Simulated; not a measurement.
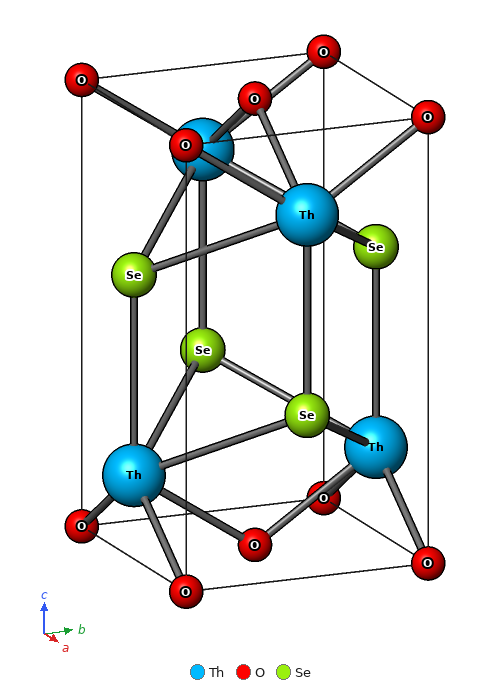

Ball-and-stick representation of a periodic structure, projected slightly off an axis. The conventional unit cell is outlined; an atom on or near a face, edge or corner is repeated at each equivalent position.

ThSeO, PbFCl type, space group P4/nmm (No. 129), a = 4.039 Å, b = 4.039 Å, c = 7.103 Å, α = 90.00°, β = 90.00°, γ = 90.00°. Origin of the cell: a structure type known for this compound. Earlier steps of the study may have refined or changed the cell and positions. The program was used for an electronic-structure calculation on it.

This one geometry was computed with an electronic-structure code (DFT, plane waves, PAW) at five levels of theory: LDA, HSE06, PBE with spin-orbit coupling, r2SCAN and PBEsol.

Q: Which level gives the highest pressure at this volume, and what does that say about its equilibrium volume?

A: Highest: PBE with spin-orbit coupling (-0.1 GPa), which points to the largest equilibrium volume. Lowest, with the smallest volume: LDA (-7.4 GPa). Levels within 0.5 GPa of each other can't be told apart.

Q: How does the band gap change with the level of theory?

A: PBE with spin-orbit coupling: a gap of 0.58 eV on the k-mesh; PBEsol: a gap of 0.70 eV on the k-mesh; LDA: a gap of 0.70 eV on the k-mesh; r2SCAN: a gap of 1.21 eV on the k-mesh; HSE06: a gap of 1.59 eV on the k-mesh.

Q: Collect the results in a table.

A:
| level | cutoff (eV) | k-mesh of the run's cell | gap (eV) | pressure (GPa) |
| --- | --- | --- | --- | --- |
| LDA | 420 | 8×8×4 | 0.70 | -7.4 |
| HSE06 | 420 | 4×4×4 | 1.59 | -2.5 |
| PBE with spin-orbit coupling | 420 | 8×8×4 | 0.58 | -0.1 |
| r2SCAN | 500 | 8×8×4 | 1.21 | -0.7 |
| PBEsol | 420 | 8×8×4 | 0.70 | -4.8 |

Gaps are taken on the k-mesh, the band path or extra points of each run.

Wall-clock times with 6 atoms in the input: PBEsol single point, 4 s; LDA single point, 4 s; r2SCAN single point, 9.8 s; PBE single point with spin-orbit coupling, 37 s; HSE06 single point, 44 s. They ran on 4 threads of Arm Neoverse V2. Launch command: `dft run input.yaml --threads 4 --pin off --max-ram 6144MiB --backend cpu --events-out ev --progress --plain --runs-dir out`. The times give a sense of scale, and aren't a controlled comparison. The hosts were shared, and the program was a development build.
